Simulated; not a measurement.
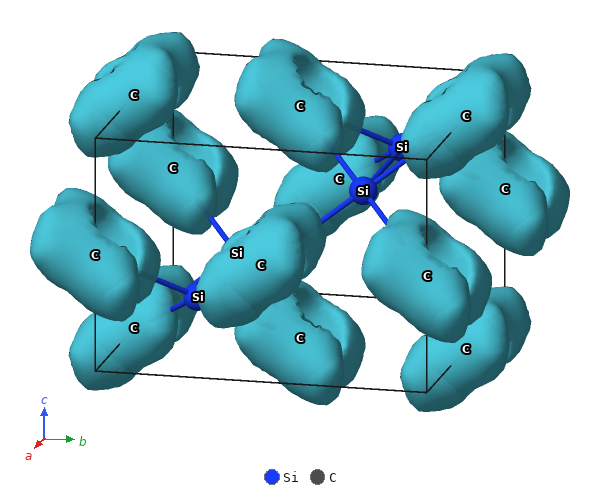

The picture shows: SiC. Isosurface of the electron localisation function at 0.75 (cyan), seen slightly off an axis. Core shells and regions of very low density are left out. Sticks mark near contacts.

Space group Imma; a structure generated by program, which may or may not match a known phase.

Level of theory: DFT PBE, scalar-relativistic, plane waves, PAW.

```
CELL_PARAMETERS angstrom
4.84538 0.00000 0.00000
0.00000 4.98353 0.00000
0.00000 0.00000 3.53607
ATOMIC_POSITIONS crystal
Si 0.25000 0.25000 0.25000
Si 0.75000 0.75000 0.75000
Si 0.75000 0.25000 0.25000
Si 0.25000 0.75000 0.75000
C 0.00000 0.00000 0.50000
C 0.50000 0.50000 0.00000
C 0.50000 0.00000 0.00000
C 0.00000 0.50000 0.50000
```

### Identify the bonds, lone pairs and shells in this picture.

At this value the surface marks out four regions on C in which the atom's valence shell and bonds are merged, counted in one cell of 8 atoms. Any copies at cell faces, edges or corners count once. Profiles from the grid: Si–C (1.95 Å): the ELF peaks at about 0.85 between the atoms. Si–Si (2.42 Å): the ELF is about 0.45 at the midpoint.

### Does the calculation make it a metal, or give it a gap?

It has no gap at the Fermi level in this calculation.

Timing: the PBE cell relaxation behind this (4 atoms in its input) took 95 s (wall time) on one thread of AMD EPYC 9R14 (Zen 4), with a peak memory of 0.67 GiB. The command was `dft run input.yaml --threads 1 --pin off --max-ram 2560MiB --backend cpu --events-out ev --progress --plain --runs-dir out`. The host was shared, so the time is rough. The program was a development build.
